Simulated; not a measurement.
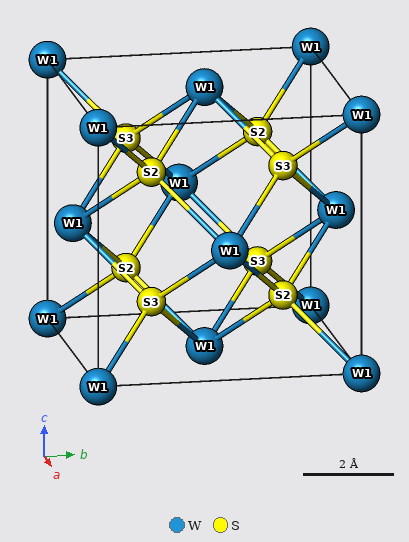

Fig. 1: The input geometry of run 1 (ball-and-stick view of the cell 4 times as large as that of the calculation, set on its symmetry axes, seen slightly off an axis; atoms are numbered from 1 in the order of the input). Near neighbours in the crystal (not all of them lie inside the picture): W has 8 S at 2.58 Å; S has 4 W at 2.58 Å.

**WS2: a changed input and its effect**

System: WS2 (Fm-3m, 3 atoms in the cell).
Method of run 1: DFT PBE, scalar-relativistic, plane waves, PAW, spin-polarised.

The structure was made by a generator, so it may or may not be a known phase. Text and figures count atoms from 1; the logs count them from 0 in places.

## The input, run 1
```yaml
crystal:
  lattice:
    - [0.0, 2.97883871, 2.97883871]
    - [2.97883871, 0.0, 2.97883871]
    - [2.97883871, 2.97883871, 0.0]
  atoms:
    - { symbol: W, position: [0.0, 0.0, 0.0] }
    - { symbol: S, position: [0.25, 0.25, 0.25] }
    - { symbol: S, position: [0.75, 0.75, 0.75] }
basis:
  ecutwfc: 420
kpoints:
  mp_grid: { grid: [6, 6, 6] }
hamiltonian:
  xc: pbe
scf:
  occupations: { method: gaussian, width: 0.1 }
  lower_state_search: "off"
output:
  forces: true
  stress: true
  eigenvalues: true
  populations: true
magnetization:
  spin_polarized: true
```

Command:
```bash
dft run input.yaml --threads 1 --pin off --max-ram 2048MiB --backend cpu --events-out ev --progress --plain --runs-dir out
```

Hardware: 1 thread of Arm Neoverse V2, 24 GiB of memory available, shared host.

## Output, shortened to warnings, some set-up lines, iterations and results (run 1)
```
Basis set: ecut = 420 eV, 1037 PW (Γ), exchange–correlation on 60×60×60 points (8 copies of the dense FFT grid, shifted against one another)
Symmetry: 48 space group operations
k-points: 16 of 216
Initial density: superposition of atomic densities (chi_scale 0.1, normalization cell, long waves kept (reshape's long-wave potential 0.00 eV rms))
[...]
SCF iter   1: F=—  HF=-12187.778634 eV  |F-HF|=—  |Δ(HF+E_count)|=         —  Δρ=4.80e-2 (↑4.25e-2 ↓4.80e-2)  dr2=5.96e-1  dr2_m=8.31e-1  M=2.542 μB ∫|m|=2.542 μB  …
SCF iter   2: F=—  HF=-12189.155264 eV  |F-HF|=—  |Δ(HF+E_count)|=         —  Δρ=2.41e-2 (↑2.23e-2 ↓2.41e-2)  dr2=9.23e-1  dr2_m=3.90e-2  M=1.932 μB ∫|m|=1.941 μB  β_m=0.30  …
SCF iter   3: F=—  HF=-12189.062536 eV  |F-HF|=—  |Δ(HF+E_count)|=   9.27e-2  Δρ=1.66e-2 (↑1.56e-2 ↓1.66e-2)  dr2=3.40e-1  dr2_m=2.21e-2  M=1.886 μB ∫|m|=1.909 μB  β_m=0.54  …
SCF iter   4: F=—  HF=-12189.042749 eV  |F-HF|=—  |Δ(HF+E_count)|=   1.98e-2  Δρ=5.92e-3 (↑5.68e-3 ↓5.92e-3)  dr2=6.02e-2  dr2_m=3.14e-3  M=1.798 μB ∫|m|=1.887 μB  β_m=0.77  …
SCF iter   5: F=—  HF=-12189.036688 eV  |F-HF|=—  |Δ(HF+E_count)|=   6.06e-3  Δρ=1.55e-3 (↑1.55e-3 ↓1.34e-3)  dr2=6.22e-3  dr2_m=1.68e-4  M=1.785 μB ∫|m|=1.912 μB  β_m=0.88  …
SCF iter   6: F=—  HF=-12189.039696 eV  |F-HF|=—  |Δ(HF+E_count)|=   3.01e-3  Δρ=6.45e-4 (↑5.97e-4 ↓6.45e-4)  dr2=1.36e-3  dr2_m=3.04e-5  M=1.788 μB ∫|m|=1.916 μB  β_m=0.92  …
SCF iter   7: F=—  HF=-12189.040257 eV  |F-HF|=—  |Δ(HF+E_count)|=   5.61e-4  Δρ=1.93e-4 (↑1.59e-4 ↓1.93e-4)  dr2=5.98e-5  dr2_m=4.83e-6  M=1.787 μB ∫|m|=1.916 μB  β_m=0.96  …
SCF iter   8: F=—  HF=-12189.040383 eV  |F-HF|=—  |Δ(HF+E_count)|=   1.26e-4  Δρ=4.31e-5 (↑4.31e-5 ↓2.64e-5)  dr2=2.70e-6  dr2_m=1.71e-7  M=1.786 μB ∫|m|=1.914 μB  β_m=0.98  …
SCF iter   9: F=-12189.040390 eV  HF=-12189.040390 eV  |F-HF|=1.98e-7  |Δ(HF+E_count)|=   6.24e-6  Δρ=5.36e-6 (↑5.36e-6 ↓4.95e-6)  dr2=2.19e-8  dr2_m=6.45e-9  M=1.786 μB …
SCF iter  10: F=-12189.040390 eV  HF=-12189.040390 eV  |F-HF|=3.18e-9  |Δ(HF+E_count)|=   2.35e-7  Δρ=1.17e-6 (↑7.90e-7 ↓1.17e-6)  dr2=5.58e-10  dr2_m=3.33e-10  M=1.786 μB …
SCF 1 converged in 10 iterations: F = -12189.040390 eV  dr2 = 5.58e-10
SCF converged after 10 iterations
Magnetization: 1.7858 μB (13.8929 up, 12.1071 down)
Absolute magnetization: 1.9143 μB (∫|ρ↑−ρ↓|, with the PAW one-centre terms)
Spin contamination: 0.0171 ħ² per cell (⟨S²⟩ above its minimum at these occupations)
Per-site moments (μB) at R_I (Å): [(1.1886367503869733, 1.0641468736125423), (-0.0031604793841204064, 1.0641468736125423), (-0.0031604793841204537, 1.0641468736125423)]
Free energy (F): -12189.040390 eV
Harris-Foulkes:  -12189.040390 eV  (|F-HF|=3.18e-9)
Internal energy: -12189.033381 eV  (E = F + TS)
E sigma→0 (E₀):  -12189.036885 eV
Entropy (-TS):   -0.007009 eV (-2.336 meV/atom)
Fermi energy:    12.151856 eV
--- Per-component energies (eV) ---
  E_band       = -171.001836
  E_kinetic    = 663.533692
  E_local      = -1218.894826  (includes V_loc(G=0)·N_el)
  E_nonlocal   = 58.421610
  E_hartree    = 437.186555
  E_xc         = -460.651042
  E_vxc        = -413.158436  (∫ρ·V_xc dr)
  E_paw        = -9763.250665  (= ΣΔE_a)
  E_vpaw       = -135.276652  (= ΣTr[D̂ρ^β])
  E_aug_tail   = -0.000048  (compensation charges beyond the density's cutoff)
  E_ewald      = -1905.378658
  E_smearing   = -0.007009  (= −TS)
  E_closure    = 0.000000  (closes the sum)
  Σ components = -12189.040390   (vs F -12189.040390, Δ=0.00e0)
--- Forces (eV/Å), atoms counted from 1 ---
  atom   1  W     -0.00000000     0.00000000     0.00000000
  atom   2  S      0.00000000     0.00000000    -0.00000000
  atom   3  S     -0.00000000     0.00000000    -0.00000000
  max |Σ_I F_I| component: 2.78e-17 eV/Å
--- Stress (GPa, compression-positive) ---
       -1.968530      -0.000000       0.000000
       -0.000000      -1.968530       0.000000
       -0.000000       0.000000      -1.968530
  P = ⅓ Tr σ = -1.9685 GPa (-19.685 kbar)
--- Löwdin populations: 3 sites ---
  site symbol       q [e]    m [muB]
     0      W     13.3768     1.7883
     1      S      6.2011    -0.0322
     2      S      6.2011    -0.0322
  spilling = 0.008498 (of n_electrons = 26.000000)
```

Run 2 used a changed input.

## The two runs side by side

```csv
quantity,run 1,run 2
outcome,converged,converged
free energy per atom (eV),−4063.0135,−4062.9550
"energy per atom, smearing taken to zero (eV)",−4063.0123,−4062.9515
gap on the mesh (eV),0.00,0.00
net moment of the cell (μB),1.79,–
absolute moment of the cell (μB),1.91,–
pressure (GPa),−1.97,−6.00
largest force (eV/Å),0.000,0.000
SCF iterations,10,7
irreducible k-points,16,16
plane waves at Γ,1037,1037
wall time (shared host),2.6 s,1.1 s
```

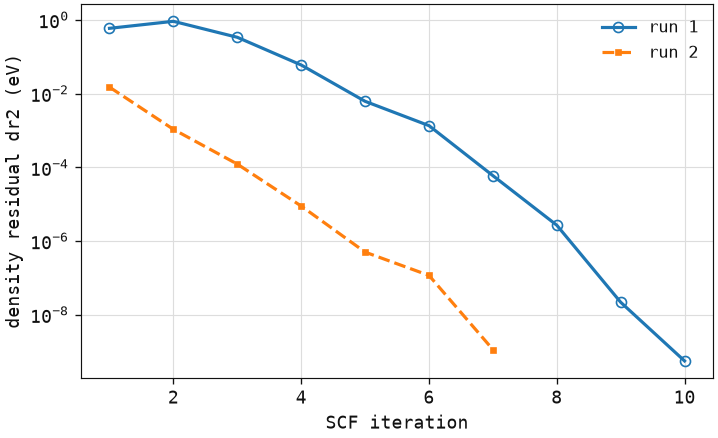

Fig. 2: Convergence of the two runs: density residual dr2 against the SCF iteration. Run 1 takes 10 iterations in all, and run 2 takes 7.

Which change of the input explains these differences?

The change (lines with − go, lines with + come):
```diff
-  populations: true
-magnetization:
-  spin_polarized: true
```

With the same functional and potentials, run 2 lies 58.4 meV per atom higher. The pressure goes from −1.97 to −6.00 GPa. The SCF takes 7 iterations against 10. The two runs start from different initial densities, which also moves the count.

## Output, shortened to warnings, some set-up lines, iterations and results (run 2)
```
Basis set: ecut = 420 eV, 1037 PW (Γ), exchange–correlation on 60×60×60 points (8 copies of the dense FFT grid, shifted against one another)
Symmetry: 48 space group operations
k-points: 16 of 216
Initial density: superposition of atomic densities (neutral atoms: chi_scale 0, normalization atom), corrected by the library's trained network
[...]
SCF iter   1: F=—  HF=-12188.861058 eV  |F-HF|=—  |Δ(HF+E_count)|=         —  Δρ=6.65e-3  dr2=1.51e-2  ethr=1.77e-3  ⟨swp⟩=5.3  Hψ=1489  notcnv=0
SCF iter   2: F=—  HF=-12188.864673 eV  |F-HF|=—  |Δ(HF+E_count)|=   3.61e-3  Δρ=1.54e-3  dr2=1.08e-3  ethr=5.79e-5  ⟨swp⟩=2.2  Hψ=515  notcnv=0
SCF iter   3: F=—  HF=-12188.865159 eV  |F-HF|=—  |Δ(HF+E_count)|=   4.86e-4  Δρ=4.59e-4  dr2=1.23e-4  ethr=4.14e-6  ⟨swp⟩=2.3  Hψ=402  notcnv=0
SCF iter   4: F=—  HF=-12188.865157 eV  |F-HF|=—  |Δ(HF+E_count)|=   1.86e-6  Δρ=1.25e-4  dr2=8.94e-6  ethr=4.72e-7  ⟨swp⟩=2.8  Hψ=497  notcnv=0
SCF iter   5: F=—  HF=-12188.865147 eV  |F-HF|=—  |Δ(HF+E_count)|=   1.01e-5  Δρ=3.18e-5  dr2=5.02e-7  ethr=3.44e-8  ⟨swp⟩=2.9  Hψ=532  notcnv=0
SCF iter   6: F=—  HF=-12188.865147 eV  |F-HF|=—  |Δ(HF+E_count)|=   1.64e-7  Δρ=1.05e-5  dr2=1.17e-7  ethr=3.85e-10  ⟨swp⟩=6.0  Hψ=1250  notcnv=0
SCF iter   7: F=-12188.865147 eV  HF=-12188.865147 eV  |F-HF|=1.89e-9  |Δ(HF+E_count)|=   1.54e-8  Δρ=1.81e-6  dr2=1.14e-9  ethr=3.85e-10  ⟨swp⟩=4.8  Hψ=924  notcnv=0
SCF 1 converged in 7 iterations: F = -12188.865147 eV  dr2 = 1.14e-9
SCF converged after 7 iterations
Free energy (F): -12188.865147 eV
Harris-Foulkes:  -12188.865147 eV  (|F-HF|=1.89e-9)
Internal energy: -12188.844012 eV  (E = F + TS)
E sigma→0 (E₀):  -12188.854580 eV
Entropy (-TS):   -0.021135 eV (-7.045 meV/atom)
Fermi energy:    11.993561 eV
--- Per-component energies (eV) ---
  E_band       = -171.074100
  E_kinetic    = 661.706586
  E_local      = -1217.574573  (includes V_loc(G=0)·N_el)
  E_nonlocal   = 58.496060
  E_hartree    = 436.623633
  E_xc         = -459.627471
  E_vxc        = -411.861132  (∫ρ·V_xc dr)
  E_paw        = -9763.089542  (= ΣΔE_a)
  E_vpaw       = -135.088130  (= ΣTr[D̂ρ^β])
  E_aug_tail   = -0.000048  (compensation charges beyond the density's cutoff)
  E_ewald      = -1905.378658
  E_smearing   = -0.021135  (= −TS)
  E_closure    = -0.000000  (closes the sum)
  Σ components = -12188.865147   (vs F -12188.865147, Δ=0.00e0)
--- Forces (eV/Å), atoms counted from 1 ---
  atom   1  W     -0.00000000     0.00000000     0.00000000
  atom   2  S      0.00000000     0.00000000    -0.00000000
  atom   3  S      0.00000000     0.00000000    -0.00000000
  max |Σ_I F_I| component: 9.25e-17 eV/Å
--- Stress (GPa, compression-positive) ---
       -5.998921      -0.000000       0.000000
        0.000000      -5.998921      -0.000000
        0.000000       0.000000      -5.998921
  P = ⅓ Tr σ = -5.9989 GPa (-59.989 kbar)
```

For both runs: Spin–orbit coupling is left out, which matters for W. For run 1: Warnings: spin is on but no starting moments are given. For run 2: The cell is under a tension of 6.0 GPa at this level, so it is not at its volume of zero pressure.
